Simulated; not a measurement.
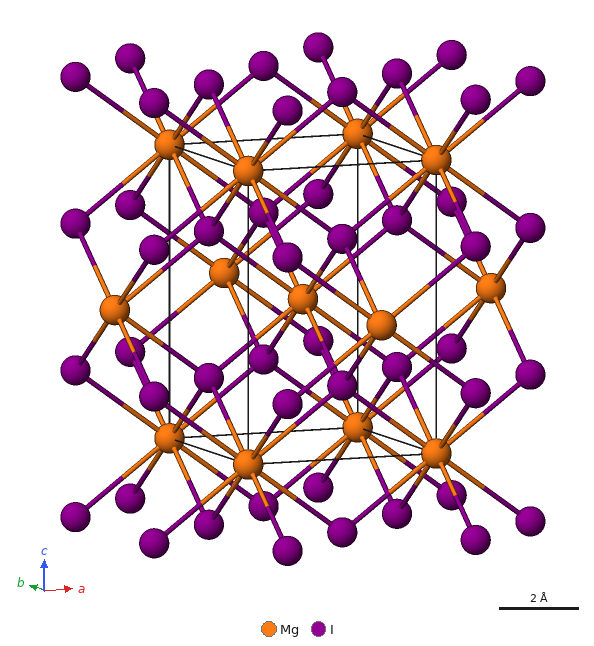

Crystal structure, ball-and-stick style, seen slightly off an axis. Atoms at the boundary of the conventional unit cell (the box) are drawn once for each face, edge or corner they touch. Atoms just outside the outline that bond to atoms inside are added.

MgI$_{2}$, space group I4/mmm (No. 139), a = 5.167 Å, b = 5.167 Å, c = 7.511 Å, α = 90.00°, β = 90.00°, γ = 90.00°. It goes back to a structure type filled with these elements by a generator (whether the compound takes this form wasn't checked). The cell was then strained or its atoms displaced on purpose. The program was used for an electronic-structure calculation on it.

This one geometry was computed with an electronic-structure code (DFT, plane waves, PAW) at three levels of theory: r2SCAN, HSE06 and PBE. It was relaxed with r2SCAN and then strained.

### How does the band gap change with the level of theory?

PBE: a gap of 0.62 eV, indirect; r2SCAN: a gap of 1.23 eV, direct; HSE06: a gap of 1.45 eV, indirect.

### Collect the results in a table.

| level | cutoff (eV) | k-mesh of the run's cell | gap (eV) | pressure (GPa) |
| --- | --- | --- | --- | --- |
| r2SCAN | 500 | 6×6×6 | 1.23 | 1.9 |
| HSE06 | 420 | 4×4×4 | 1.45 | 1.4 |
| PBE | 420 | 6×6×6 | 0.62 | 2.1 |

Gaps are taken on the k-mesh, the band path or extra points of each run.

Wall times with 3 atoms in the input: PBE single point, 1.4 s; r2SCAN single point, 3.3 s; HSE06 single point, 37 s. They ran on 4 threads (processor not recorded). This isn't a like-for-like benchmark. The program was a development build.
